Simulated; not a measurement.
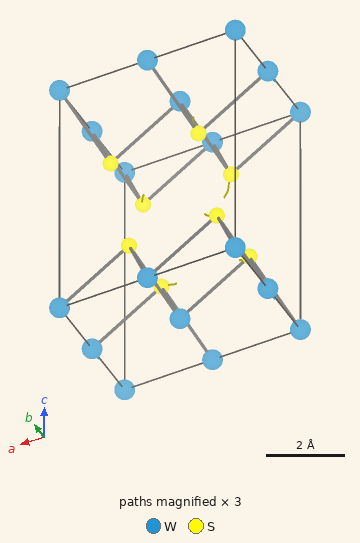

A Born-Oppenheimer molecular dynamics run of a 12-atom cell of WS2 (built on the 1T (CdI2) bulk type), 20 fs long. Lines trace each atom's path, in the colour of its element; spheres stand at the starting positions. The excursions are magnified 3 times. Seen from a free direction in the simulation cell.

These are results of DFT, PBEsol, plane waves, PAW, not measurements. Run with plane-wave cutoff 420 eV; k-point mesh 3 × 3 × 2; Fermi-Dirac smearing 0.112 eV; Langevin thermostat (NVT); set temperature 1300 K; time step 1 fs.

The input:
```yaml
crystal:
  lattice:
    - [6.4575288123, 1.0e-10, 0.0]
    - [-3.2287644062, 5.5923839971, 0.0]
    - [0.0, 0.0, 5.9936451124]
  atoms:
    - { symbol: W, position: [0.0, 0.0, 0.0] }
    - { symbol: S, position: [0.1666666667, 0.3333333333, 0.2566832689] }
    - { symbol: S, position: [0.3333333333, 0.1666666667, 0.7433167311] }
    - { symbol: W, position: [0.0, 0.5, 0.0] }
    - { symbol: S, position: [0.1666666667, 0.8333333333, 0.2566832689] }
    - { symbol: S, position: [0.3333333333, 0.6666666667, 0.7433167311] }
    - { symbol: W, position: [0.5, 0.0, 0.0] }
    - { symbol: S, position: [0.6666666667, 0.3333333333, 0.2566832689] }
    - { symbol: S, position: [0.8333333333, 0.1666666667, 0.7433167311] }
    - { symbol: W, position: [0.5, 0.5, 0.0] }
    - { symbol: S, position: [0.6666666667, 0.8333333333, 0.2566832689] }
    - { symbol: S, position: [0.8333333333, 0.6666666667, 0.7433167311] }
kpoints:
  mp_grid: { grid: [3, 3, 2] }
hamiltonian:
  xc: pbesol
scf:
  occupations: { method: fermi_dirac, width: 0.112 }
md:
  ensemble: nvt_langevin
  temperature: 1300
  timestep: 1.0
  n_steps: 20
  initial_velocities: maxwell_boltzmann
  seed: 7918
```

Run as
```bash
dft run input.yaml --threads 4 --pin off --max-ram 3686MiB --backend cpu --events-out ev --progress --plain --runs-dir out
```

Describe the motion.

Answer. Root-mean-square distances from the starting positions over the second half, with the common drift of all atoms taken out: S 0.13 Å, W 0.06 Å. The run lasts only 20 fs, too short to tell vibration from diffusion. Over the second half the temperature averages 736 K (spread ±133 K). That is still far from the set 1300 K: the thermostat hasn't settled it within this run. The temperature is still falling (1118 K in the second quarter, 626 K in the last), so the run isn't equilibrated. The potential energy still changes at the end, so equilibrium isn't shown. The potential energy in the second half lies on average 75.9 meV per atom above the first frame.

Limits of the set-up: the k-point mesh may be coarse for a cell with partly filled bands; without a dispersion correction the spacing of layers or molecules that only dispersion holds together is unreliable.

The run took 58 s on 4 threads of Arm Neoverse V1, with other jobs on the host, peak memory 0.69 GiB.
